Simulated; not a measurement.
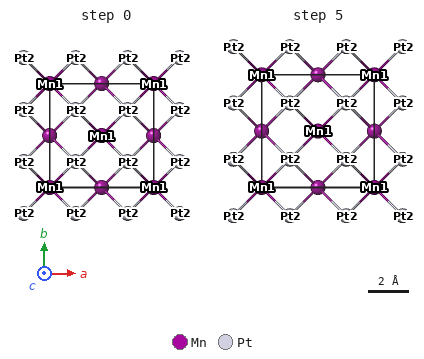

The structure of a crystal of MnPt (a generated structure, set up in F-43m) (coarse preliminary run) before (left) and after (right) a relaxation, at one scale.

A ball-and-stick model of the conventional cell (4 times the calculation's cell), seen along the c axis. Lengths and directions refer to the drawn axes.

These are results of DFT PBE, scalar-relativistic, plane waves, PAW, not measurements. Settings: plane-wave cutoff 420 eV; k-point mesh 6 × 6 × 6; occupations gaussian; smearing width 0.1 eV; collinear spin; cell and atoms relaxed; force threshold 0.04 eV/Å; at most 70 steps.

**Describe what moved and what it gained.**

Over 4 accepted moves (5 points after the start) the energy falls by 248 meV per atom. All forces vanish by symmetry, so only the cell relaxes. Pressure: 21.46 GPa at the start and 0.34 GPa at the end. At 1 point the geometry stayed and the basis and grid were re-selected for the new cell (energy shift of 4.6 meV per atom at most each time). No atom moves by more than 0.005 Å relative to the cell. The volume changes by +27.6 %, with a = b = c 5.269 → 5.715 Å (+8.5 %). Among the contacts that change: Mn1–Pt2 2.282 → 2.475 Å. The space group stays F-43m (No. 216). The run took 57 s on 1 thread of Intel(R) Xeon(R) Processor @ 2.50GHz (Skylake/Cascade Lake), on a shared host, peak memory 0.37 GiB.
